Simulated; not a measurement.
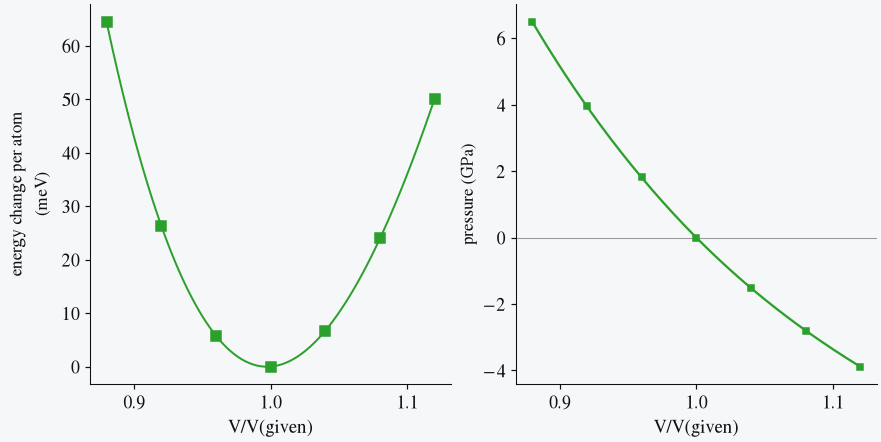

The picture above shows the energy change per atom and pressure against V/V(given) for Lu, space group P6/mmm (No. 191).

Cell as given: a = 5.502 Å, b = 5.502 Å, c = 3.446 Å, α = 90.00°, β = 90.00°, γ = 120.00°; 3 atoms.

Computed with an electronic-structure code: plane-wave DFT, scalar-relativistic PAW made under PBE with cores redone for the functional, no dispersion; the given relaxed cell is scaled uniformly, energy at zero smearing counts from the unscaled cell, pressure at the given Fermi-Dirac smearing is positive in compression. Level: revPBE, no spin polarisation.

- wave cutoff: 420 eV
- smearing width: 0.1 eV
- k mesh: 8×8×10

V(given) is 30.12 Å³/atom.

Give the fitted equation-of-state parameters.

Answer. A third-order Birch–Murnaghan fit gives V0 = 30.04 Å³/atom, B0 = 41.8 GPa and B′ = 3.2.

How does the pressure vary with V/V(given)?

Answer. It falls from 6.50 GPa at V/V(given) 0.88 to −3.89 GPa at 1.12, and changes sign near 1.00.

Cost: 7 timed runs behind this (revPBE equation of state; inputs of 3 atoms) took 11 to 14 s of wall time each (median 12 s), on 2 threads (processor not recorded). The program was a development build.
